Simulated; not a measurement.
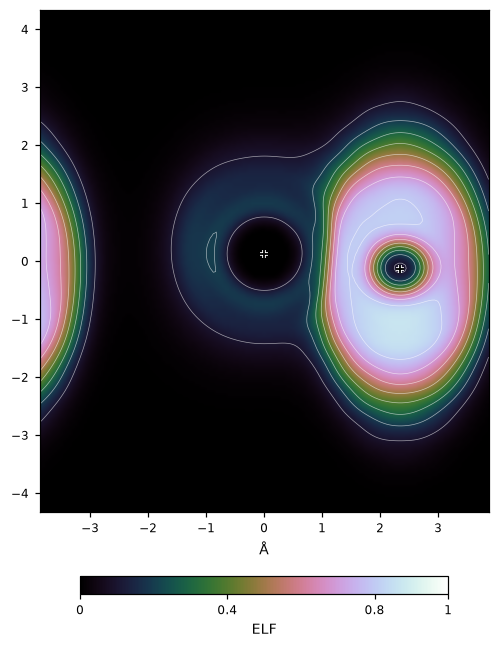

The electron localisation function on a plane through atoms (crosses mark nuclei in the plane).

These are results of DFT PBE+D3(BJ), scalar-relativistic, plane waves, PAW, not measurements.

Candidates:
A. ZnSe (slab), a = 4.07 Å, b = 4.07 Å, c = 28.00 Å, α = 90.00°, β = 90.00°, γ = 120.00°. 
B. CdTe (slab), a = 4.58 Å, b = 4.58 Å, c = 28.00 Å, α = 90.00°, β = 90.00°, γ = 120.00°. Changed on purpose from its base cell (biaxial strain -0.020, atoms relaxed).

### Which candidate gave the map?

Candidate A: ZnSe on the (110) plane of the calculation cell, a cut from vacuum to vacuum, which holds Zn and Se. Zn–Se (2.36 Å): the ELF is about 0.60 at the midpoint.

Of two timed runs behind this (inputs of 2 atoms), the shorter needed 25 s of wall time and the longer 41 s, on one thread of Arm Neoverse V1 or Arm Neoverse V2. The hosts were shared with other jobs. The program was a development build.
